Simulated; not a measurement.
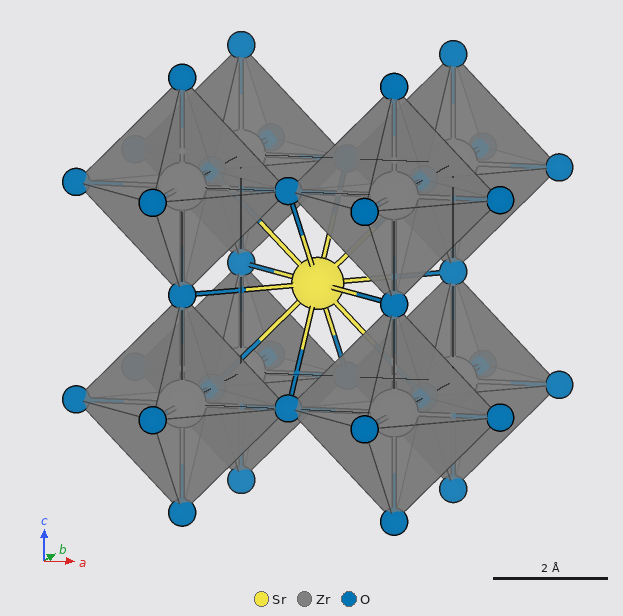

Polyhedral drawing of the structure, looking slightly off an axis. Atoms at the boundary of the conventional unit cell (the box) are drawn once for each face, edge or corner they touch. Some neighbours outside the box are added. Cell: a = 3.89 Å, b = 3.89 Å, c = 3.89 Å, α = 90.00°, β = 90.00°, γ = 90.00°.

The geometry is that of a generated cell, made by putting these elements into a known structure type (the compound may or may not exist in this form), without relaxation. It went into a calculation with the program.

**What structure is drawn here?**

The stoichiometry is SrZrO3. The structure has Pm-3m (No. 221) symmetry and a primitive cubic lattice. Among the common structure types it is cubic perovskite. One cell contains 1 Sr, 1 Zr, 3 O, 5 atoms in all. The polyhedra are ZrO6 octahedra; they share corners. The coordination shell of Sr holds twelve O in a cuboctahedral arrangement at about 2.7 Å. Each Zr is bonded to six O in an octahedral arrangement at about 1.9 Å. O is coordinated by four Sr and two Zr in a distorted octahedral arrangement (about 2.7 Å to Sr, 1.9 Å to Zr).

Method used: DFT, PAW plane waves, PBE. It ran with a cutoff energy of 420 eV, a 7×7×7 sampling of the Brillouin zone, Fermi-Dirac smearing of 0.044 eV, no spin polarisation.

**Is it conducting or gapped at this level?**

An insulator at this level, with a gap of 3.54 eV on the k-mesh.

**State the Bader charges by element.**

Sr +1.56 e; Zr +2.55 e; O -1.37 e.

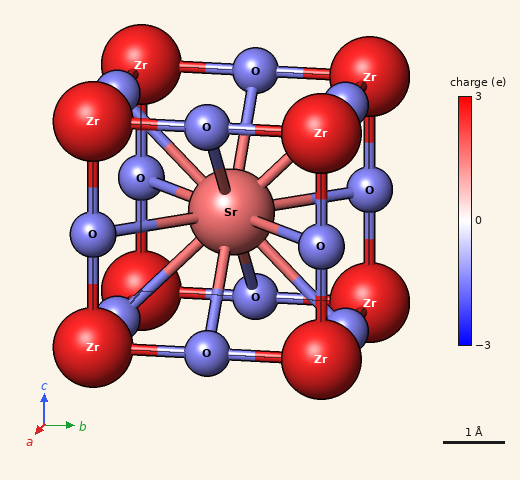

The atoms coloured by those charges. The run's cell of 5 atoms is drawn.

**Is this the optimised geometry for these settings?**

No. All forces vanish to within 0.01 eV/Å. The pressure is 51.3 GPa, so the cell would expand.

Cost: the run behind this (5 atoms in its input) took 37 s of wall time on one thread (processor not recorded). The program was a development build.
